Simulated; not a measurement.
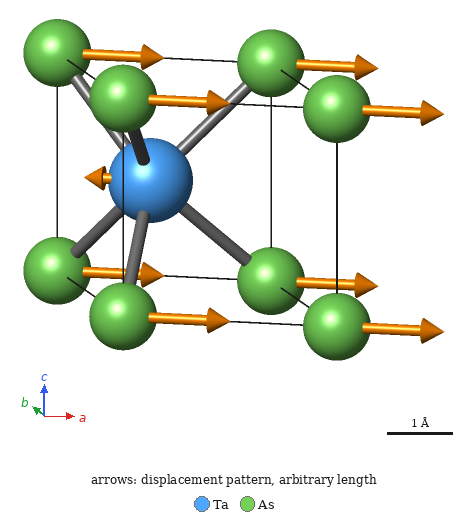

One vibrational mode of solid TaAs (a generated structure) at the zone centre. Displacements are drawn as orange arrows; their common scale and sign are arbitrary. Style: ball-and-stick. Shown: the cell of the calculation, slightly off an axis.

The calculation used DFT PBE, scalar-relativistic, plane waves, PAW.

Input file:
```yaml
crystal:
  lattice:
    - [3.4163169121, 0.0, 0.0]
    - [-1.7081584561, 2.9586172332, 0.0]
    - [0.0, 0.0, 3.4813870935]
  atoms:
    - { symbol: Ta, position: [0.3333333333, 0.6666666667, 0.5] }
    - { symbol: As, position: [0.0, 0.0, 0.0] }
basis:
  ecutwfc: 420
kpoints:
  mp_grid: { grid: [18, 18, 16] }
hamiltonian:
  xc: pbe
scf:
  occupations: { method: fermi_dirac, width: 0.15 }
output:
  eigenvalues: true
phonons:
  method: dfpt
  eigenvectors: true
```

Command:
```bash
dft run input.yaml --threads 1 --pin off --max-ram 2048MiB --backend cpu --events-out ev --progress --plain --runs-dir out
```

The frequencies depend somewhat on the k-mesh and the smearing.

### Describe the mode and give its frequency.

This is the E′ mode (doubly degenerate; one member of the set is drawn) at 240 cm⁻¹, the highest optical level, infrared- and Raman-active by symmetry. The As sublattice moves against the Ta sublattice, along a; the kinetic energy is shared as As 71 %, Ta 29 %. In this calculation the crystal has no gap, so free carriers would screen its infrared response.

Time and hardware: the PBE phonon run behind this took 4.6 min of wall time on one thread of Arm Neoverse V2, with a peak memory of 1.4 GiB. The host was shared, and the program was a development build.
